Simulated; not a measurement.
## Electronic structure of BiSBr in real space

```xyz
6
Lattice="3.8535 -0.0002 -0.0007 -0.0001 5.7756 0.0016 -0.0010 0.0025 8.3768" Properties=species:S:1:pos:R:3 pbc="T T T"
Bi   -0.0007    0.0017    5.9340
Bi    1.9262    2.8886    2.4433
S     3.8527    2.8887    0.7733
S     1.9263    0.0029    7.6031
Br    1.9255    0.0010    3.1843
Br    0.0000    2.8884    5.1916
```

Space group Pmmn (the run itself found P1); a cell that goes back to a database of computed crystals (as listed there, or changed since), not necessarily the ambient phase; started from the CrClO-59 prototype, which need not be the ambient phase; changed on purpose from its base cell (shaken).

Level of theory: DFT, PBEsol, plane waves, PAW.

In a PAW calculation such maps are meaningful between the atoms, not at the nuclei.

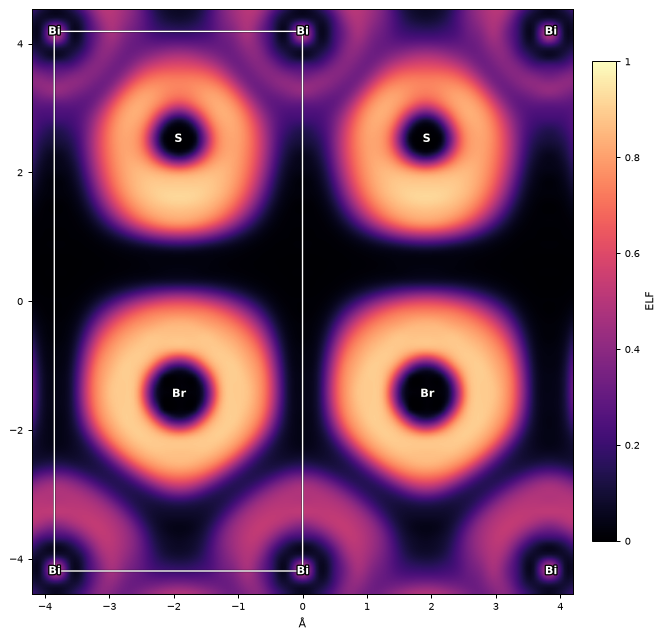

Figure 1. Electron localisation function on the (010) plane of the conventional cell.

What does the map show?

- The section cuts through Bi, S and Br sites.
- Bi–S (2.55 Å): the ELF peaks at about 0.85 in the valence shell of S, 0.8 Å from its nucleus, and is about 0.45 at the midpoint.
- Bi–Br (3.36 Å): the ELF is about 0.15 at the midpoint.
- The ELF also peaks beside S, away from the bonds: lone-pair regions.
- The features right at Bi lie inside the PAW spheres, where the map follows smoothed inner orbitals and isn't to be read closely.

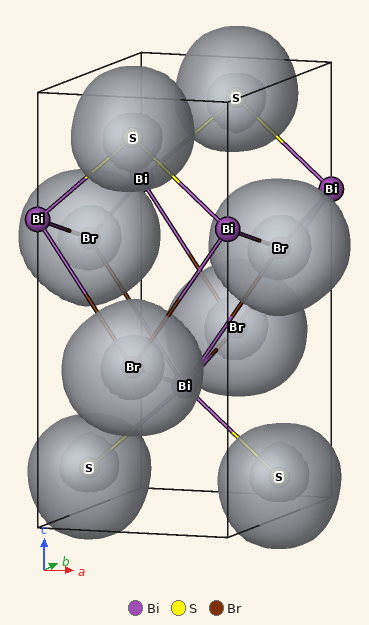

Figure 2. Isosurface of the ELF at 0.7 (grey), seen slightly off an axis. Only the valence region is drawn (cores and ρ < 0.01 e/Å³ removed). Sticks mark near contacts.

Describe the localisation domains.

The surface consists of two regions wrapped around Br (the valence shell of each) and two regions wrapped around S (the valence shell of each), counted in one cell of 6 atoms. Any copies at cell faces, edges or corners count once. Profiles from the grid: Bi–Br (2.98 Å): the ELF is about 0.30 at the midpoint.

Does the calculation give a band gap?

It is gapped, with a Kohn–Sham gap of 1.0 eV at the computed k-points (the band edges may lie off the mesh, which would make the gap smaller).

The PBEsol relaxation behind this (6 atoms in its input) needed 18 s (wall time) on 2 threads of Intel Xeon 6975P-C (Granite Rapids), with a peak memory of 0.5 GiB. The command was `dft run input.yaml --threads 2 --pin off --max-ram 2211MiB --backend cpu --events-out ev --progress --plain --runs-dir out`. The host was shared, and the program was a development build.
